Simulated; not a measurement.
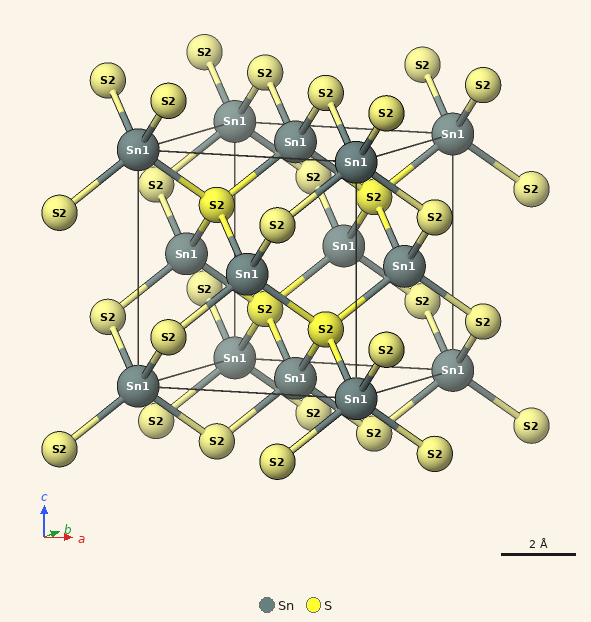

**Figure 1.** The structure (ball-and-stick view of the cell 4 times as large as that of the calculation, set on its symmetry axes, seen slightly off an axis; neighbours outside the cell are drawn fainter; atoms are numbered from 1 in the order of the input).

# SnS: a failed or faulty run and its cure

System: SnS (2 atoms in the cell).
Method of run A: DFT, PBE, plane waves, PAW, no spin polarisation.

The structure was built on a prototype by a generator. Some settings of this run were made unusual or wrong on purpose. The geometry comes from this level: r2SCAN. Text and figures count atoms from 1; the logs count them from 0 in places.

The input, run A:
```yaml
crystal:
  lattice:
    - [0.0, 3.240125572, 3.240125572]
    - [3.240125572, 0.0, 3.240125572]
    - [3.240125572, 3.240125572, 0.0]
  atoms:
    - { symbol: Sn, position: [0.0, 0.0, 0.0] }
    - { symbol: S, position: [0.25, 0.25, 0.25] }
kpoints:
  mp_grid: { grid: [2, 4, 6] }
hamiltonian:
  xc: pbe
scf:
  occupations: { method: fixed }
  n_extra_bands: 4
output:
  forces: true
  stress: true
  eigenvalues: true
```

Command:
```bash
dft run input.yaml --threads 4 --pin off --max-ram 3686MiB --backend cpu --events-out ev --progress --plain --runs-dir out
```

Hardware: 4 threads of an x86-64 CPU, shared host.

Output, shortened to warnings, some set-up lines, iterations and results (run A):
```
Warning: crystal.symmetry: narrowed to the stabiliser of the k-point mesh — unitary ops 24 → 2; excluded 22 operations that carry a point of the 2×4×6 mesh (shift [0, 0, 0]) off the mesh (the run samples exactly the mesh kpoints.mp_grid names, as under crystal.symmetry.detect: false, and its converged state has the mesh's symmetry, not the crystal's; ε∞, the Born charges and the force constants …
Basis set: ecut = 420 eV, 1363 PW (Γ), exchange–correlation on 64×64×64 points (8 copies of the dense FFT grid, shifted against one another)
Symmetry: 2 space group operations
k-points: 21 of 48 (time reversal used)
Initial density: superposition of atomic densities (neutral atoms: chi_scale 0, normalization atom), corrected by the library's trained network
[...]
SCF iter   1: F=—  HF=-6926.689997 eV  |F-HF|=—  |Δ(HF+E_count)|=         —  Δρ=2.88e-3  dr2=1.33e-2  ethr=1.77e-3  ⟨swp⟩=5.0  Hψ=1489  notcnv=0  defer=27
SCF iter   2: F=—  HF=-6926.687631 eV  |F-HF|=—  |Δ(HF+E_count)|=   2.37e-3  Δρ=1.50e-3  dr2=2.01e-3  ethr=6.63e-5  ⟨swp⟩=3.9  Hψ=739  notcnv=0  defer=38
SCF iter   3: F=—  HF=-6926.687707 eV  |F-HF|=—  |Δ(HF+E_count)|=   7.66e-5  Δρ=5.67e-4  dr2=3.77e-4  ethr=1.01e-5  ⟨swp⟩=2.0  Hψ=409  notcnv=0  defer=41
SCF iter   4: F=—  HF=-6926.688074 eV  |F-HF|=—  |Δ(HF+E_count)|=   3.66e-4  Δρ=2.88e-4  dr2=9.95e-5  ethr=1.88e-6  ⟨swp⟩=3.0  Hψ=546  notcnv=0  defer=42
SCF iter   5: F=—  HF=-6926.688104 eV  |F-HF|=—  |Δ(HF+E_count)|=   2.99e-5  Δρ=6.39e-5  dr2=2.84e-6  ethr=4.98e-7  ⟨swp⟩=2.6  Hψ=479  notcnv=0  defer=27
SCF iter   6: F=—  HF=-6926.688108 eV  |F-HF|=—  |Δ(HF+E_count)|=   4.69e-6  Δρ=1.75e-5  dr2=2.30e-7  ethr=1.42e-8  ⟨swp⟩=2.0  Hψ=504  notcnv=0  defer=40
SCF iter   7: F=-6926.688109 eV  HF=-6926.688109 eV  |F-HF|=2.76e-8  |Δ(HF+E_count)|=   5.80e-7  Δρ=4.41e-6  dr2=1.25e-8  ethr=5.00e-10  ⟨swp⟩=8.6  Hψ=1842  notcnv=0
SCF 1 converged in 7 iterations: F = -6926.688109 eV  dr2 = 1.25e-8
SCF converged after 7 iterations
Free energy (F): -6926.688109 eV
Harris-Foulkes:  -6926.688109 eV  (|F-HF|=2.76e-8)
Internal energy: -6926.688109 eV  (E = F + TS)
E sigma→0 (E₀):  -6926.688109 eV
Fermi energy:    4.966309 eV
--- Per-component energies (eV) ---
  E_band       = -169.662395
  E_kinetic    = 289.795790
  E_local      = -1418.423987  (includes V_loc(G=0)·N_el)
  E_nonlocal   = -4.314665
  E_hartree    = 749.368469
  E_xc         = -479.715631
  E_vxc        = -182.805547  (∫ρ·V_xc dr)
  E_paw        = -4731.912202  (= ΣΔE_a)
  E_vpaw       = -352.653529  (= ΣTr[D̂ρ^β])
  E_aug_tail   = 0.000002  (compensation charges beyond the density's cutoff)
  E_ewald      = -1331.485885
  E_smearing   = -0.000000  (= −TS)
  E_closure    = -0.000000  (closes the sum)
  Σ components = -6926.688109   (vs F -6926.688109, Δ=0.00e0)
--- Forces (eV/Å), atoms counted from 1 ---
  atom   1  Sn     0.24423032     0.00922832    -0.00922832
  atom   2  S     -0.24422761    -0.00922832     0.00922832
  max |Σ_I F_I| component: 2.71e-6 eV/Å
--- Stress (GPa, compression-positive) ---
       -0.123716      -0.008377       0.008377
       -0.008377       0.619411       0.567558
        0.008377       0.567558       0.619411
  P = ⅓ Tr σ = 0.3717 GPa (3.717 kbar)
```

### Diagnose this run and give a change of the input that cures it.

Some settings of this run were drawn to be unusual or wrong. It converged; results that depend on the unusual settings are not reference values. The program warns: the k-point mesh lowers the symmetry that the run can use.

A run of the same system that converges differs from this input as follows (lines with − go, lines with + come):
```diff
-  mp_grid: { grid: [2, 4, 6] }
+  mp_grid: { grid: [6, 6, 6] }
```

Output, shortened to warnings, some set-up lines, iterations and results (run B):
```
Basis set: ecut = 420 eV, 1363 PW (Γ), exchange–correlation on 64×64×64 points (8 copies of the dense FFT grid, shifted against one another)
Symmetry: 24 space group operations
k-points: 16 of 216 (time reversal used)
Initial density: superposition of atomic densities (neutral atoms: chi_scale 0, normalization atom), corrected by the library's trained network
[...]
SCF iter   1: F=—  HF=-6926.626229 eV  |F-HF|=—  |Δ(HF+E_count)|=         —  Δρ=2.67e-3  dr2=1.20e-2  ethr=1.77e-3  ⟨swp⟩=5.0  Hψ=1130  notcnv=0  defer=22
SCF iter   2: F=—  HF=-6926.624554 eV  |F-HF|=—  |Δ(HF+E_count)|=   1.67e-3  Δρ=1.64e-3  dr2=2.85e-3  ethr=5.98e-5  ⟨swp⟩=2.1  Hψ=469  notcnv=0  defer=27
SCF iter   3: F=—  HF=-6926.624269 eV  |F-HF|=—  |Δ(HF+E_count)|=   2.86e-4  Δρ=5.71e-4  dr2=3.38e-4  ethr=1.42e-5  ⟨swp⟩=2.0  Hψ=312  notcnv=0  defer=27
SCF iter   4: F=—  HF=-6926.624799 eV  |F-HF|=—  |Δ(HF+E_count)|=   5.30e-4  Δρ=2.53e-4  dr2=3.75e-5  ethr=1.69e-6  ⟨swp⟩=2.4  Hψ=421  notcnv=0  defer=27
SCF iter   5: F=—  HF=-6926.624786 eV  |F-HF|=—  |Δ(HF+E_count)|=   1.28e-5  Δρ=9.12e-5  dr2=3.19e-6  ethr=1.87e-7  ⟨swp⟩=2.0  Hψ=390  notcnv=0  defer=9
SCF iter   6: F=—  HF=-6926.624788 eV  |F-HF|=—  |Δ(HF+E_count)|=   1.42e-6  Δρ=7.72e-5  dr2=2.50e-6  ethr=1.59e-8  ⟨swp⟩=2.0  Hψ=384  notcnv=0  defer=22
SCF iter   7: F=—  HF=-6926.624787 eV  |F-HF|=—  |Δ(HF+E_count)|=   9.62e-7  Δρ=3.67e-5  dr2=5.66e-7  ethr=1.25e-8  ⟨swp⟩=2.0  Hψ=310  notcnv=0  defer=21
SCF iter   8: F=-6926.624786 eV  HF=-6926.624786 eV  |F-HF|=2.31e-8  |Δ(HF+E_count)|=   2.65e-7  Δρ=8.30e-6  dr2=2.71e-8  ethr=5.00e-10  ⟨swp⟩=6.9  Hψ=1349  notcnv=0
SCF 1 converged in 8 iterations: F = -6926.624786 eV  dr2 = 2.71e-8
SCF converged after 8 iterations
Free energy (F): -6926.624786 eV
Harris-Foulkes:  -6926.624786 eV  (|F-HF|=2.31e-8)
Internal energy: -6926.624786 eV  (E = F + TS)
E sigma→0 (E₀):  -6926.624786 eV
Fermi energy:    4.971506 eV
--- Per-component energies (eV) ---
  E_band       = -169.287306
  E_kinetic    = 290.084041
  E_local      = -1418.883884  (includes V_loc(G=0)·N_el)
  E_nonlocal   = -4.333770
  E_hartree    = 749.650231
  E_xc         = -479.824900
  E_vxc        = -182.935686  (∫ρ·V_xc dr)
  E_paw        = -4731.830620  (= ΣΔE_a)
  E_vpaw       = -352.522469  (= ΣTr[D̂ρ^β])
  E_aug_tail   = 0.000002  (compensation charges beyond the density's cutoff)
  E_ewald      = -1331.485885
  E_smearing   = -0.000000  (= −TS)
  E_closure    = 0.000000  (closes the sum)
  Σ components = -6926.624786   (vs F -6926.624786, Δ=0.00e0)
--- Forces (eV/Å), atoms counted from 1 ---
  atom   1  Sn    -0.00000000     0.00000000     0.00000000
  atom   2  S      0.00000000    -0.00000000     0.00000000
  max |Σ_I F_I| component: 1.94e-16 eV/Å
--- Stress (GPa, compression-positive) ---
        0.793452       0.000000      -0.000000
        0.000000       0.793452       0.000000
       -0.000000       0.000000       0.793452
  P = ⅓ Tr σ = 0.7935 GPa (7.935 kbar)
```

The two runs side by side:

| quantity | run A | run B |
| --- | --- | --- |
| outcome | converged | converged |
| free energy per atom (eV) | −3463.3441 | −3463.3124 |
| gap on the mesh (eV) | 0.25 | 0.25 |
| pressure (GPa) | 0.37 | 0.79 |
| largest force (eV/Å) | 0.245 | 0.000 |
| SCF iterations | 7 | 8 |
| irreducible k-points | 21 | 16 |
| plane waves at Γ | 1363 | 1363 |
| wall time (shared host) | 2.1 s | 1.6 s |

The free energy of run B is 31.7 meV per atom higher, which measures how much it depends on this numerical setting. The pressure goes from 0.37 to 0.79 GPa. The largest force goes from 0.245 to 0.000 eV/Å. The SCF takes 8 iterations against 7. The irreducible k-points go from 21 to 16.
